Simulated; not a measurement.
# Run report: GeSe, geometry relaxation (part 1 of 2)

GeSe (Fm-3m, 2 atoms in the cell), computed with DFT, PBE, PAW with the program's default frozen-core files, scalar-relativistic, no spin polarisation.

The structure was built on a prototype by a generator; it need not be a known phase. It belongs to a series of runs on one base structure; here: cell and atoms relaxed from a first guess. Figures and captions count atoms from 1; the log counts them from 0 in places.

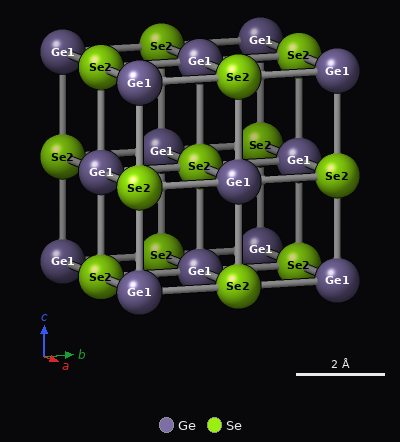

Fig. 1: The input geometry (ball-and-stick view of the cell 4 times as large as that of the calculation, set on its symmetry axes, seen slightly off an axis; atoms are numbered from 1 in the order of the input). Near neighbours in the crystal (not all of them lie inside the picture): Ge has 6 Se at 2.43 Å; Se has 6 Ge at 2.43 Å.

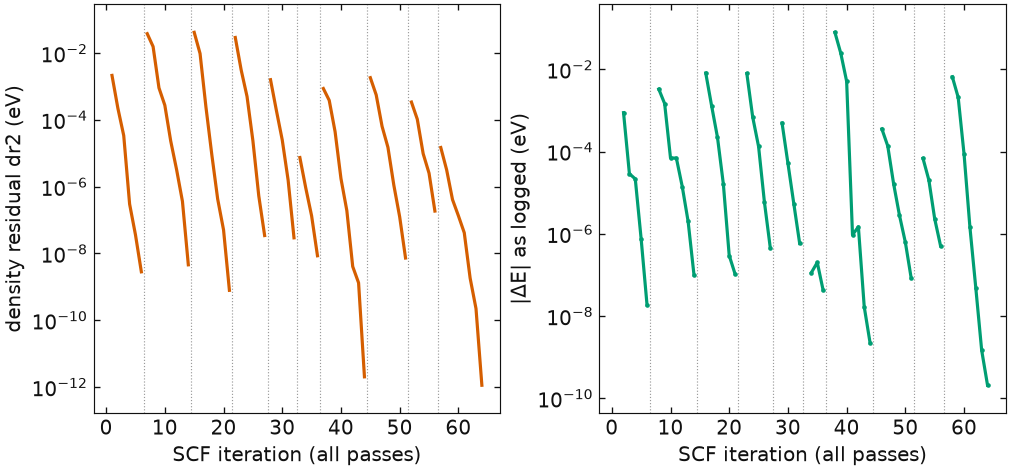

Fig. 2: Convergence of the self-consistent field: density residual dr2 and size of the energy change against the SCF iteration. The dotted lines part the SCF passes of the relaxation: geometry steps, rejected trials and re-solves on a re-selected basis. The 10 passes take 4 to 8 iterations each, 64 in all.

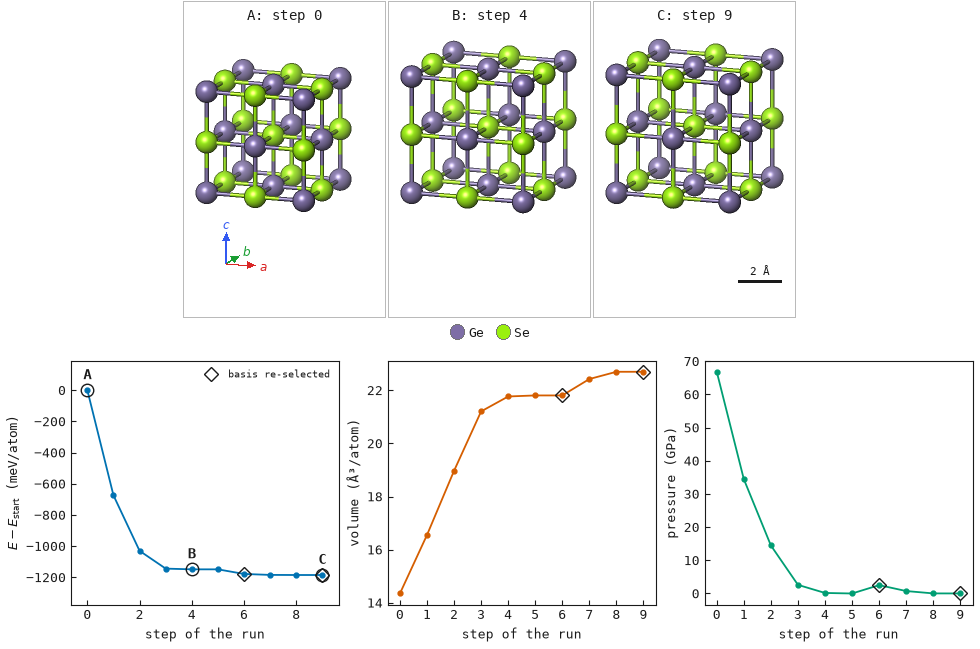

Fig. 3: Frames of the relaxation (ball-and-stick view of the cell 4 times as large as that of the calculation, set on its symmetry axes, seen slightly off an axis) above the curves, on which the letters mark them (the first geometry is step 0 here and step 1 in the log).

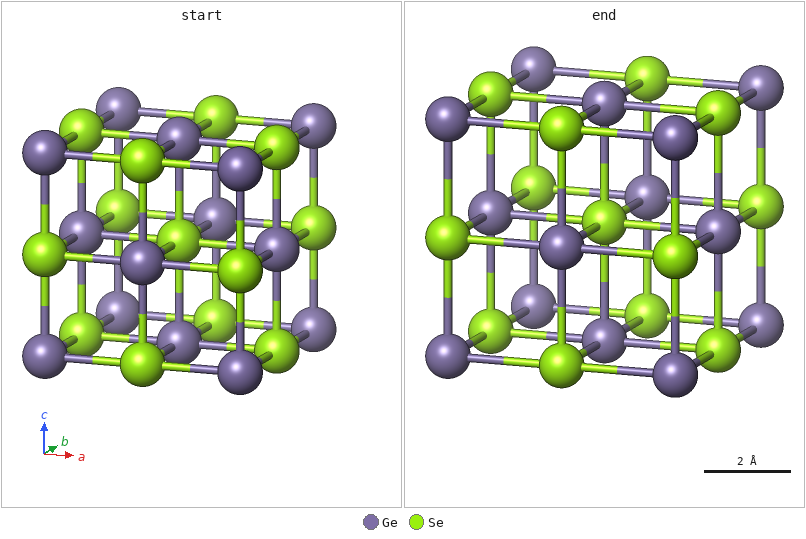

Fig. 4: Before (left) and after (right) the relaxation, at one scale (ball-and-stick view of the cell 4 times as large as that of the calculation, set on its symmetry axes, seen slightly off an axis). After 7 geometry steps the energy has fallen by 1185 meV per atom. All forces vanish by symmetry, so only the cell relaxes. The pressure goes from 66.83 to 0.02 GPa. 1 further SCF at an unchanged geometry re-selected the plane-wave basis for the new cell. The atoms keep their places relative to the cell (all moves are under 0.005 Å). Cell: a = b = c 4.860 → 5.663 Å (+16.5 %). Volume +58.2 %. Among the contacts that change: Ge1–Se2 2.430 → 2.831 Å. The space group stays Fm-3m (No. 225). The energy change given includes the shifts at the re-selections in mid-walk, which come without any move. A last SCF at the same geometry on a re-selected plane-wave basis shifts the energy by −0.1 meV per atom. (Atoms are counted from 1 in the order of the input.)

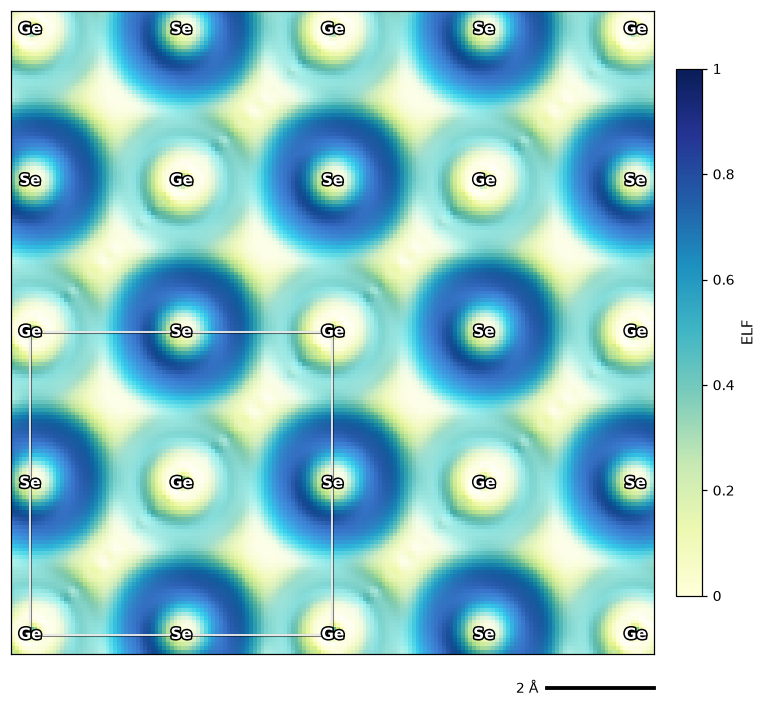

Fig. 5: ELF on the (010) plane of the conventional cell. Atoms in the plane: Ge and Se. Ge–Se (2.83 Å): the ELF peaks at about 0.80 in the valence shell of Se, 0.8 Å from its nucleus, and drops to about 0.40 between the two atoms. The strong features right at Ge lie inside the PAW spheres (semicore, d or f shells) and say nothing about bonding. The fields are those of the smooth PAW valence density.

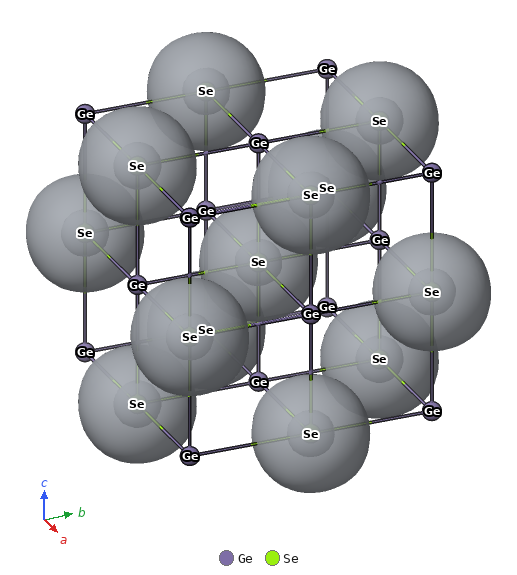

Fig. 6: Isosurface of the ELF at 0.6 (grey), seen at an oblique angle. Only the valence region is drawn (cores and ρ < 0.01 e/Å³ removed). Sticks mark near contacts. The outline is the cell set on symmetry axes. Values along some short contacts: Ge–Se (2.83 Å): the ELF peaks at about 0.80 in the valence shell of Se, 0.8 Å from its nucleus, and drops to about 0.40 between the two atoms.

These pictures come from the run below.

### The input
```yaml
crystal:
  lattice:
    - [0.0, 2.4300472377, 2.4300472377]
    - [2.4300472377, 0.0, 2.4300472377]
    - [2.4300472377, 2.4300472377, 0.0]
  atoms:
    - { symbol: Ge, position: [0.0, 0.0, 0.0] }
    - { symbol: Se, position: [0.5, 0.5, 0.5] }
kpoints:
  mp_grid: { grid: [12, 12, 12] }
scf:
  occupations: { method: fermi_dirac, width: 0.08 }
hamiltonian:
  xc: pbe
  pseudopotentials: { kind: paw }
output:
  forces: true
  stress: true
  write_density: true
  write_potential: true
  elf: true
  volumetric_format: npy
relax:
  f_tol: 0.005
  max_steps: 80
  cell: {}
```

Run as:
```bash
dft run input.yaml --threads 1 --pin off --max-ram 2048MiB --backend cpu --events-out ev --progress --plain --runs-dir out
```

### What the program printed
```
Engine: dft, aarch64-unknown-linux-gnu
Pseudopotentials: kind: paw
Pseudopotential: Ge, paw, valence charge 14, recommended cutoff 420 eV (normal), Ge.paw
Pseudopotential: Se, paw, valence charge 16, recommended cutoff 420 eV (normal), Se.paw
Functional definition: PBE
  parameter kappa = 0.804
  parameter beta = 0.06672455060314922
  exchange = pbe_x(kappa = kappa, mu = beta*pi^2/3)
  correlation = pbe_c(beta = beta)
Crystal: 2 atoms, lattice volume = 28.699 Å³
Basis set: ecut = 420 eV, 537 PW (Γ), exchange–correlation on 48×48×48 points (8 copies of the dense FFT grid, shifted against one another)
Bands: 19, of which v1, the nominal top of the filled ones, is band 15 counted from 1 (14 counted from 0)
Symmetry: 48 space group operations
Space group: Fm-3m (ITA 225), of the structure as read, at distance tolerance 3.1e-5 Å
k-points: 72 of 1728
Non-local potential: Ge, projectors of the file, l = 0: 2, l = 1: 2, l = 2: 3, l = 3: 1
Non-local potential: Se, projectors of the file, l = 0: 2, l = 1: 2, l = 2: 3, l = 3: 1
PAW form: soft (Blöchl's): semilocal exchange-correlation on the pseudo side does not see the compensation charge
PAW one-centre angular grid: Ge, 590 points (default); XC on 64 Gauss nodes
PAW one-centre angular grid: Se, 590 points (default); XC on 64 Gauss nodes
Initial density: superposition of atomic densities (neutral atoms: chi_scale 0, normalization atom), corrected by the library's trained network
Initial wavefunctions: pseudopotential atomic-orbital guess
Functional: x = pbe(κ = 0.804, μ = 0.2195149727645171), c = pbe(β = 0.06672455060314922)
SCF iter   1: F=—  HF=-9762.121772 eV  |F-HF|=—  |Δ(HF+E_count)|=         —  Δρ=3.15e-3  dr2=2.15e-3  ethr=1.77e-3  ⟨swp⟩=5.1  Hψ=6320  notcnv=0
preconditioner: auto → none  [insulator: Δε(μ)=0.287 eV  Ē_g=21.711 eV  σ=0.080 eV  W_gap=0.61  n_scr=14 (ndim 8)  ℏωp=31.0 eV  f_vac=0.000  D(μ)=0.49/eV (n_scr^D=0)  ε∞_Penn≈3.0]
SCF iter   2: F=—  HF=-9762.120888 eV  |F-HF|=—  |Δ(HF+E_count)|=   8.84e-4  Δρ=1.24e-3  dr2=2.24e-4  ethr=7.18e-6  ⟨swp⟩=2.7  Hψ=3103  notcnv=0
SCF iter   3: F=—  HF=-9762.120917 eV  |F-HF|=—  |Δ(HF+E_count)|=   2.89e-5  Δρ=4.74e-4  dr2=3.39e-5  ethr=7.46e-7  ⟨swp⟩=2.5  Hψ=2467  notcnv=0
SCF iter   4: F=—  HF=-9762.120939 eV  |F-HF|=—  |Δ(HF+E_count)|=   2.16e-5  Δρ=4.87e-5  dr2=3.02e-7  ethr=1.13e-7  ⟨swp⟩=2.0  Hψ=1707  notcnv=0
iter 5 did not close the SCF: its close was put off for the readings that it lacked (scf_convergence_deferred on its scf_iter line)
SCF iter   5: F=-9762.120939 eV  HF=-9762.120939 eV  |F-HF|=9.66e-9  |Δ(HF+E_count)|=   7.51e-7  Δρ=1.23e-5  dr2=3.61e-8  ethr=1.01e-9  ⟨swp⟩=2.0  Hψ=2457  notcnv=0
SCF iter   6: F=-9762.120939 eV  HF=-9762.120939 eV  |F-HF|=5.42e-9  |Δ(HF+E_count)|=   1.87e-8  Δρ=4.70e-6  dr2=2.82e-9  ethr=1.20e-10  ⟨swp⟩=4.9  Hψ=7749  notcnv=0
SCF 1 converged in 6 iterations: F = -9762.120939 eV  dr2 = 2.82e-9
  greatest PAW one-centre occupation: 1.000 electrons in one spin orbital (limit 2), on the Se atom at site 1 (counted from 0), in its partial waves of l = 2
relax step   1: F+E_penalty+E_count = -9762.12093936 eV  Δ(F+E_penalty+E_count) = +0.000e0 eV  max|allowed force component| = 4.076e-29 eV/Å  Δτ_max = 0.0000 Å  P = +66.834 GPa  Ω = 28.699 Å³  (6 SCF iters, dr2 threshold 1.00e-7 eV, accepted)
Crystal: 2 atoms, lattice volume = 33.105 Å³
Basis set: ecut = 420 eV, 645 PW (Γ), exchange–correlation on 48×48×48 points (8 copies of the dense FFT grid, shifted against one another)
Initial density: handed on by an earlier stage of this run
Initial wavefunctions: those handed on with the density
iter 1 solved again at ethr=1.28e-4 eV; its pass at ethr=3.10e-3 eV (dr2=3.83e-2 eV) is discarded
SCF iter   1: F=—  HF=-9763.474730 eV  |F-HF|=—  |Δ(HF+E_count)|=         —  Δρ=9.72e-3  dr2=3.82e-2  ethr=1.28e-4  ⟨swp⟩=1.3  Hψ=8836  notcnv=0
preconditioner: auto → Kerker (q_TF=auto, 2.684 Å⁻¹)  [metal: Δε(μ)=0.128 eV  Ē_g=20.759 eV  σ=0.080 eV  W_gap=0.38  n_scr=14 (ndim 8)  ℏωp=28.9 eV  f_vac=0.002  D(μ)=0.37/eV (n_scr^D=0)]
SCF iter   2: F=—  HF=-9763.471423 eV  |F-HF|=—  |Δ(HF+E_count)|=   3.31e-3  Δρ=6.08e-3  dr2=1.57e-2  ethr=1.27e-4  ⟨swp⟩=2.0  Hψ=1585  notcnv=0
SCF iter   3: F=—  HF=-9763.469956 eV  |F-HF|=—  |Δ(HF+E_count)|=   1.47e-3  Δρ=1.60e-3  dr2=9.10e-4  ethr=5.22e-5  ⟨swp⟩=2.1  Hψ=1969  notcnv=0
SCF iter   4: F=—  HF=-9763.469885 eV  |F-HF|=—  |Δ(HF+E_count)|=   7.01e-5  Δρ=8.23e-4  dr2=2.74e-4  ethr=3.03e-6  ⟨swp⟩=2.0  Hψ=2347  notcnv=0
SCF iter   5: F=—  HF=-9763.469955 eV  |F-HF|=—  |Δ(HF+E_count)|=   6.92e-5  Δρ=2.45e-4  dr2=2.34e-5  ethr=9.12e-7  ⟨swp⟩=2.0  Hψ=2450  notcnv=0
SCF iter   6: F=—  HF=-9763.469941 eV  |F-HF|=—  |Δ(HF+E_count)|=   1.41e-5  Δρ=1.11e-4  dr2=3.26e-6  ethr=7.79e-8  ⟨swp⟩=2.0  Hψ=2453  notcnv=0
SCF iter   7: F=—  HF=-9763.469943 eV  |F-HF|=—  |Δ(HF+E_count)|=   2.00e-6  Δρ=3.15e-5  dr2=3.63e-7  ethr=1.09e-8  ⟨swp⟩=2.0  Hψ=2102  notcnv=0
SCF iter   8: F=-9763.469942 eV  HF=-9763.469942 eV  |F-HF|=6.82e-9  |Δ(HF+E_count)|=   1.00e-7  Δρ=5.29e-6  dr2=4.57e-9  ethr=6.67e-10  ⟨swp⟩=8.8  Hψ=10570  notcnv=0
SCF 2 converged in 8 iterations: F = -9763.469942 eV  dr2 = 4.57e-9
  Residual-converged pass: ⟨swp⟩=1.0  Hψ=1656  notcnv=0  max |occ|·‖R‖ = 7.0e-9 eV (tolerance 1.0e-8 eV)  dr2=4.57e-9  dr2_onsite=3.98e-10  max |Δocc| = 3.8e-11
relax step   2: F+E_penalty+E_count = -9763.46994244 eV  Δ(F+E_penalty+E_count) = -1.349e0 eV  max|allowed force component| = 5.095e-30 eV/Å  Δτ_max = 0.0000 Å  P = +34.464 GPa  Ω = 33.105 Å³  energy of the carried Pulay correction = -1.057e-3 eV  (8 SCF iters, dr2 threshold 2.00e-7 eV, accepted)
Crystal: 2 atoms, lattice volume = 37.939 Å³
Basis set: ecut = 420 eV, 725 PW (Γ), exchange–correlation on 48×48×48 points (8 copies of the dense FFT grid, shifted against one another)
iter 1 solved again at ethr=1.42e-4 eV; its pass at ethr=3.10e-3 eV (dr2=4.25e-2 eV) is discarded
SCF iter   1: F=—  HF=-9764.190998 eV  |F-HF|=—  |Δ(HF+E_count)|=         —  Δρ=8.37e-3  dr2=4.20e-2  ethr=1.42e-4  ⟨swp⟩=1.5  Hψ=9281  notcnv=0
preconditioner: auto → none  [insulator: Δε(μ)=0.420 eV  Ē_g=20.086 eV  σ=0.080 eV  W_gap=0.85  n_scr=14 (ndim 8)  ℏωp=27.0 eV  f_vac=0.006  D(μ)=0.07/eV (n_scr^D=0)  ε∞_Penn≈2.8]
SCF iter   2: F=—  HF=-9764.182846 eV  |F-HF|=—  |Δ(HF+E_count)|=   8.15e-3  Δρ=4.11e-3  dr2=9.70e-3  ethr=1.40e-4  ⟨swp⟩=2.7  Hψ=2311  notcnv=0
SCF iter   3: F=—  HF=-9764.181544 eV  |F-HF|=—  |Δ(HF+E_count)|=   1.30e-3  Δρ=9.24e-4  dr2=2.44e-4  ethr=3.23e-5  ⟨swp⟩=2.6  Hψ=2293  notcnv=0
SCF iter   4: F=—  HF=-9764.181322 eV  |F-HF|=—  |Δ(HF+E_count)|=   2.22e-4  Δρ=2.35e-4  dr2=9.15e-6  ethr=8.13e-7  ⟨swp⟩=2.0  Hψ=2448  notcnv=0
SCF iter   5: F=—  HF=-9764.181306 eV  |F-HF|=—  |Δ(HF+E_count)|=   1.63e-5  Δρ=4.19e-5  dr2=4.27e-7  ethr=3.05e-8  ⟨swp⟩=2.0  Hψ=2463  notcnv=0
SCF iter   6: F=—  HF=-9764.181306 eV  |F-HF|=—  |Δ(HF+E_count)|=   2.96e-7  Δρ=1.43e-5  dr2=5.08e-8  ethr=6.67e-10  ⟨swp⟩=9.2  Hψ=11526  notcnv=0
SCF iter   7: F=-9764.181306 eV  HF=-9764.181306 eV  |F-HF|=8.77e-10  |Δ(HF+E_count)|=   1.05e-7  Δρ=1.89e-6  dr2=7.87e-10  ethr=1.69e-10  ⟨swp⟩=8.3  Hψ=9222  notcnv=0
SCF 3 converged in 7 iterations: F = -9764.181306 eV  dr2 = 7.87e-10
relax step   3: F+E_penalty+E_count = -9764.18130587 eV  Δ(F+E_penalty+E_count) = -7.114e-1 eV  max|allowed force component| = 6.640e-30 eV/Å  Δτ_max = 0.0000 Å  P = +14.478 GPa  Ω = 37.939 Å³  energy of the carried Pulay correction = -2.058e-3 eV  (7 SCF iters, dr2 threshold 2.00e-7 eV, accepted)
Crystal: 2 atoms, lattice volume = 42.412 Å³
Basis set: ecut = 420 eV, 869 PW (Γ), exchange–correlation on 48×48×48 points (8 copies of the dense FFT grid, shifted against one another)
iter 1 solved again at ethr=9.96e-5 eV; its pass at ethr=3.10e-3 eV (dr2=2.99e-2 eV) is discarded
SCF iter   1: F=—  HF=-9764.417416 eV  |F-HF|=—  |Δ(HF+E_count)|=         —  Δρ=6.03e-3  dr2=2.94e-2  ethr=9.96e-5  ⟨swp⟩=1.9  Hψ=8975  notcnv=0
preconditioner: auto → none  [insulator: Δε(μ)=0.270 eV  Ē_g=19.652 eV  σ=0.080 eV  W_gap=0.66  n_scr=14 (ndim 8)  ℏωp=25.5 eV  f_vac=0.019  D(μ)=0.03/eV (n_scr^D=0)  ε∞_Penn≈2.7]
SCF iter   2: F=—  HF=-9764.409497 eV  |F-HF|=—  |Δ(HF+E_count)|=   7.92e-3  Δρ=2.47e-3  dr2=3.14e-3  ethr=9.81e-5  ⟨swp⟩=2.1  Hψ=2389  notcnv=0
SCF iter   3: F=—  HF=-9764.408807 eV  |F-HF|=—  |Δ(HF+E_count)|=   6.90e-4  Δρ=1.06e-3  dr2=5.03e-4  ethr=1.05e-5  ⟨swp⟩=2.0  Hψ=2183  notcnv=0
SCF iter   4: F=—  HF=-9764.408940 eV  |F-HF|=—  |Δ(HF+E_count)|=   1.33e-4  Δρ=2.22e-4  dr2=2.37e-5  ethr=1.68e-6  ⟨swp⟩=2.0  Hψ=2107  notcnv=0
SCF iter   5: F=—  HF=-9764.408934 eV  |F-HF|=—  |Δ(HF+E_count)|=   5.83e-6  Δρ=4.37e-5  dr2=5.31e-7  ethr=7.92e-8  ⟨swp⟩=2.0  Hψ=2448  notcnv=0
SCF iter   6: F=-9764.408934 eV  HF=-9764.408934 eV  |F-HF|=2.74e-8  |Δ(HF+E_count)|=   4.51e-7  Δρ=1.39e-5  dr2=3.44e-8  ethr=6.67e-10  ⟨swp⟩=8.9  Hψ=9896  notcnv=0
SCF 4 converged in 6 iterations: F = -9764.408934 eV  dr2 = 3.44e-8
relax step   4: F+E_penalty+E_count = -9764.40893439 eV  Δ(F+E_penalty+E_count) = -2.276e-1 eV  max|allowed force component| = 4.142e-30 eV/Å  Δτ_max = 0.0000 Å  P = +2.602 GPa  Ω = 42.412 Å³  energy of the carried Pulay correction = -2.865e-3 eV  (6 SCF iters, dr2 threshold 2.00e-7 eV, accepted)
Crystal: 2 atoms, lattice volume = 43.535 Å³
iter 1 solved again at ethr=6.03e-6 eV; its pass at ethr=3.10e-3 eV (dr2=1.81e-3 eV) is discarded
SCF iter   1: F=—  HF=-9764.418907 eV  |F-HF|=—  |Δ(HF+E_count)|=         —  Δρ=1.35e-3  dr2=1.60e-3  ethr=6.03e-6  ⟨swp⟩=2.0  Hψ=8292  notcnv=0
preconditioner: auto → none  [insulator: Δε(μ)=0.189 eV  Ē_g=19.659 eV  σ=0.080 eV  W_gap=0.52  n_scr=14 (ndim 8)  ℏωp=25.2 eV  f_vac=0.018  D(μ)=0.04/eV (n_scr^D=0)  ε∞_Penn≈2.6]
SCF iter   2: F=—  HF=-9764.418412 eV  |F-HF|=—  |Δ(HF+E_count)|=   4.95e-4  Δρ=6.00e-4  dr2=1.92e-4  ethr=5.33e-6  ⟨swp⟩=2.0  Hψ=2084  notcnv=0
SCF iter   3: F=—  HF=-9764.418360 eV  |F-HF|=—  |Δ(HF+E_count)|=   5.19e-5  Δρ=2.41e-4  dr2=2.50e-5  ethr=6.42e-7  ⟨swp⟩=2.1  Hψ=2403  notcnv=0
SCF iter   4: F=—  HF=-9764.418366 eV  |F-HF|=—  |Δ(HF+E_count)|=   5.41e-6  Δρ=5.73e-5  dr2=1.57e-6  ethr=8.33e-8  ⟨swp⟩=1.7  Hψ=1481  notcnv=0
SCF iter   5: F=-9764.418366 eV  HF=-9764.418366 eV  |F-HF|=1.56e-9  |Δ(HF+E_count)|=   5.82e-7  Δρ=9.93e-6  dr2=2.94e-8  ethr=6.67e-10  ⟨swp⟩=9.1  Hψ=11472  notcnv=0
SCF 5 converged in 5 iterations: F = -9764.418366 eV  dr2 = 2.94e-8
  Residual-converged pass: ⟨swp⟩=1.0  Hψ=1656  notcnv=0  max |occ|·‖R‖ = 7.1e-9 eV (tolerance 1.0e-8 eV)  dr2=2.94e-8  dr2_onsite=1.53e-8  max |Δocc| = 2.2e-13
relax step   5: F+E_penalty+E_count = -9764.41836634 eV  Δ(F+E_penalty+E_count) = -9.432e-3 eV  max|allowed force component| = 2.551e-29 eV/Å  Δτ_max = 0.0000 Å  P = +0.165 GPa  Ω = 43.535 Å³  energy of the carried Pulay correction = -3.053e-3 eV  (5 SCF iters, dr2 threshold 2.00e-7 eV, accepted)
Crystal: 2 atoms, lattice volume = 43.614 Å³
iter 1 solved again at ethr=3.30e-8 eV; its pass at ethr=3.10e-3 eV (dr2=9.90e-6 eV) is discarded
```

The run behind this (2 atoms in its input) took 33 s (wall time) on one thread (processor not recorded). The program was a development build.
